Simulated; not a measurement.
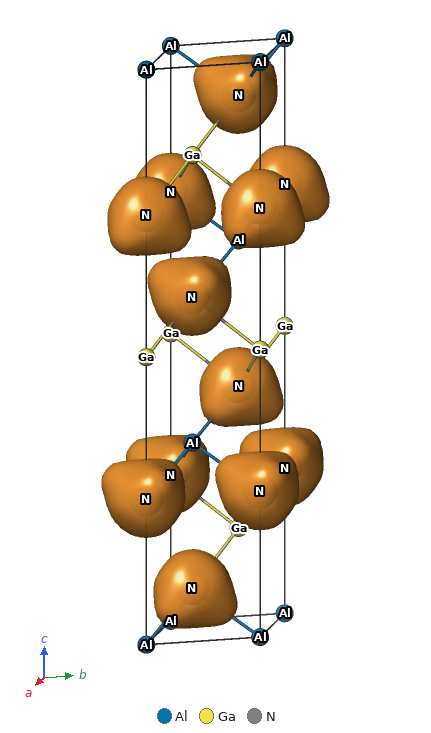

Figure. AlGaN$_{2}$. Isosurface of the electron localisation function at 0.65 (orange), seen slightly off an axis. Core shells and regions of very low density are left out. Sticks mark near contacts.

Space group R-3m; started from the ordered alloy on rocksalt lattice prototype, which need not be the ambient phase.

The calculation used an electronic-structure code, DFT, r2SCAN, plane waves, PAW.

Core electrons are frozen (PAW), and the valence fields are smoothed inside the atomic spheres.

Describe the localisation domains.

Answer. At this value the surface marks out six regions on N in which the atom's valence shell and bonds are merged, counted in one cell of 12 atoms. Regions shared between cells count once.

Values along the shortest contacts:
Al–N (2.04 Å): the ELF peaks at about 0.85 in the valence shell of N, 0.8 Å from its nucleus, and is about 0.80 at the midpoint. Ga–N (2.09 Å): the ELF peaks at about 0.80 in the valence shell of N, 0.7 Å from its nucleus, and is about 0.40 at the midpoint.

Does the calculation give a band gap?

Answer. It is gapped, with a Kohn–Sham gap of 3.1 eV on the k-point mesh, an upper bound to the gap of this method.

Cost: the r2SCAN relaxation behind this (4 atoms in its input) needed 9.9 s on 2 threads of AMD EPYC 9R45 (Zen 5), with a peak memory of 0.56 GiB. Launch command: `dft run input.yaml --threads 2 --pin off --max-ram 2211MiB --backend cpu --events-out ev --progress --plain --runs-dir out`. The host was shared, and the program was a development build.
